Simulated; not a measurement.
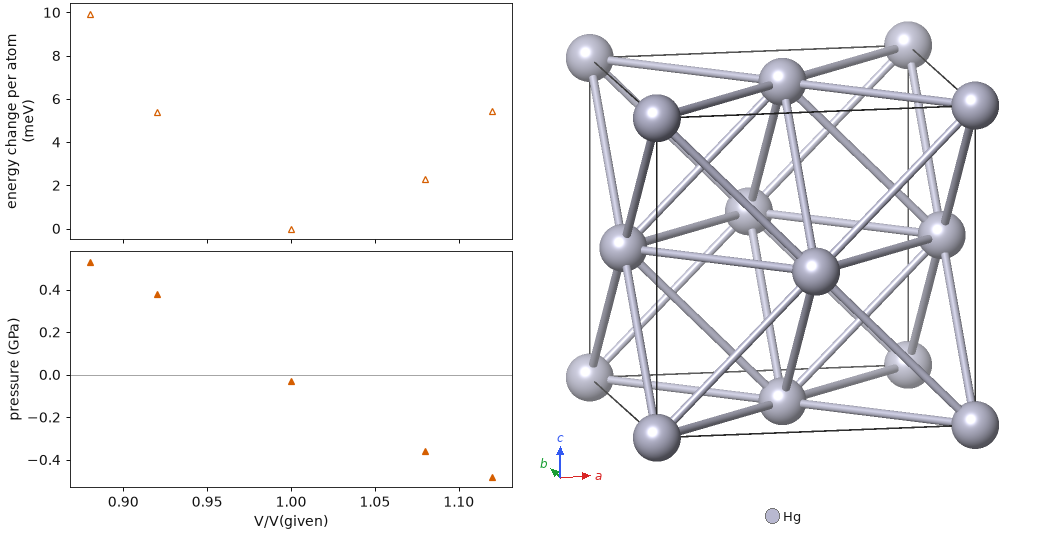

The picture above shows the energy change per atom and pressure against V/V(given) for Hg, space group Fm-3m (No. 225). The conventional cell is drawn beside the plot.

Starting cell:
```cif
data_structure
_symmetry_space_group_name_H-M 'P 1'
_symmetry_Int_Tables_number 1
_cell_length_a 3.5639
_cell_length_b 3.5639
_cell_length_c 3.5639
_cell_angle_alpha 60.000
_cell_angle_beta 60.000
_cell_angle_gamma 60.000
_cell_volume 32.01
loop_
_atom_site_label
_atom_site_type_symbol
_atom_site_fract_x
_atom_site_fract_y
_atom_site_fract_z
_atom_site_occupancy
Hg1 Hg 0.00000 0.00000 0.00000 1
```

Computed with an electronic-structure code: plane-wave DFT, scalar-relativistic PAW made under PBE with cores redone for the functional, no dispersion; the given relaxed cell is scaled uniformly, energy at zero smearing counts from the unscaled cell, pressure at the given Fermi-Dirac smearing is positive in compression. Level: PBE, no spin polarisation.

wave cutoff 420 eV; smearing width 0.1 eV; k mesh 12×12×12.

V(given) is 32.01 Å³/atom.

The points at V/V(given) 0.96 and 1.04 are left out of the plot. What values does the calculation give there?

```csv
V/V(given),energy change per atom (meV),pressure (GPa)
0.96,1.64,0.19
1.04,0.34,-0.21
```

Note: no dispersion: the cell expands far past the measured one.

Timing: 7 timed runs behind this (PBE equation of state) took 2.4 to 4.7 s of wall time each (median 3 s), on one thread of Intel Xeon Platinum 8259CL (Skylake/Cascade Lake). Launch command: `dft run input.yaml --threads 1 --pin off --max-ram 3584MiB --backend cpu --events-out ev --progress --plain --runs-dir out`. The hosts were shared with other jobs. The program was a development build.
